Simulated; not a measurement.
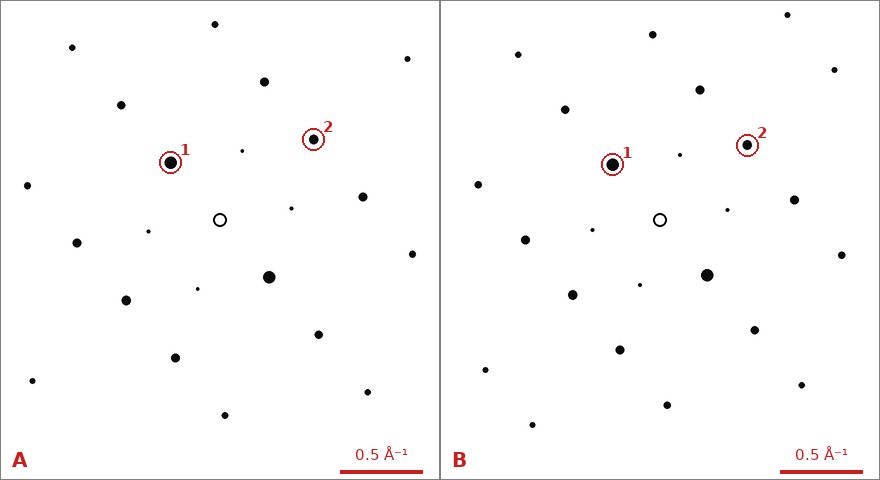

Kinematic electron diffraction patterns (200 kV, B = 0.5 Å², same scale) along [010] of the run's own cell, for the start and the end of one relaxation of NiGe with DFT r2SCAN, scalar-relativistic, plane waves, PAW. k mesh 18×18×18. The start is a generated model structure, and the relaxation ends in the nearest stationary point of its symmetry, not necessarily the ground state. Spot 1 is -1 0 -1 and spot 2 is -1 0 1 in both.

Start structure:

```yaml
crystal:
  lattice:
    - [1.86489, 1.86489, 3.72978]
    - [1.86489, 3.72978, 1.86489]
    - [3.72978, 1.86489, 1.86489]
  atoms:
    - { symbol: Ni, position: [0.00000, 0.00000, 0.00000] }
    - { symbol: Ge, position: [0.50000, 0.50000, 0.50000] }
```

**Which pattern belongs to the start structure, and which to the relaxed one?**

A is the start: its cell gives d(1) = 2.153 Å, d(2) = 1.319 Å and an angle of 90.0°. B is the relaxed structure, with d(1) = 2.246 Å (+4.3 %), d(2) = 1.416 Å (+7.4 %) and 90.0°.

**What did the relaxation do to the structure and the energy?**

The volume changed by -0.3 % to 12.94 Å³ an atom; the fractional coordinates hardly changed; the space group stayed R-3m (No. 166); the free energy fell by 220 meV an atom. Relaxed cell: a = 4.069 Å, b = 4.069 Å, c = 4.069 Å, α = 40.73°, β = 40.73°, γ = 40.73°.

Cost: a run of the r2SCAN cell relaxation behind this (2 atoms in its input) took 21 min of wall time on one thread of Intel Xeon Platinum 8259CL (Skylake/Cascade Lake), with a peak memory of 1 GiB. Command: `dft run input.yaml --threads 1 --pin off --max-ram 2560MiB --backend cpu --events-out ev --progress --plain --runs-dir out`. The host was shared with other jobs. The program was a development build.
